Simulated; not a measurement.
System LiGaO₂ (space group R-3m, No. 166); source of the atomic positions: the input geometry of an electronic-structure calculation (not necessarily at equilibrium); the starting structure was generated, so it need not be a known form of this composition.

```cif
data_structure
_symmetry_space_group_name_H-M 'R-3m:H'
_symmetry_Int_Tables_number 166
_cell_length_a 2.9077
_cell_length_b 2.9077
_cell_length_c 14.4071
_cell_angle_alpha 90.000
_cell_angle_beta 90.000
_cell_angle_gamma 120.000
_cell_volume 105.49
loop_
_atom_site_label
_atom_site_type_symbol
_atom_site_symmetry_multiplicity
_atom_site_Wyckoff_symbol
_atom_site_fract_x
_atom_site_fract_y
_atom_site_fract_z
_atom_site_occupancy
Li1 Li 3 a 0.00000 0.00000 0.00000 1
Ga1 Ga 3 b 0.33333 0.66667 0.16667 1
O1 O 6 c 0.00000 0.00000 0.24149 1
```

Describe the stacking along c, with columns A (0, 0), B (1/3, 2/3), C (2/3, 1/3) of the hexagonal mesh.

Li(A) – O(C) – Ga(B) – O(A) – Li(C) – O(B) – Ga(A) – O(C) – Li(B) – O(A) – Ga(C) – O(B) (twelve layers in 14.41 Å).

O layers alone: CABCAB, the cubic close-packed type.

Ga: three octahedral sites; Li: three octahedral sites in each hexagonal cell.

Polytype symbol O3, Delmas's symbol (site of Li and number of slabs in the repeat).

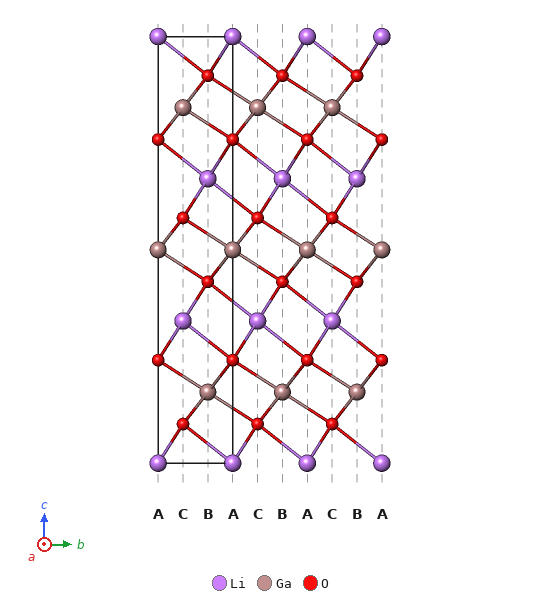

The picture looks along a close-packed row of the hexagonal mesh; c points upwards. The dashed lines mark the three columns A (0, 0), B (1/3, 2/3) and C (2/3, 1/3). The sequence starts with the first layer at or above the cell's origin.

The HSE06 single point behind this (4 atoms in its input) needed 12 s of wall time on 4 threads of Intel Xeon Platinum 8259CL (Skylake/Cascade Lake). Launch command: `dft run input.yaml --threads 4 --pin off --max-ram 3686MiB --backend cpu --events-out ev --progress --plain --runs-dir out`. The host was shared, so the time is rough. The program was a development build.
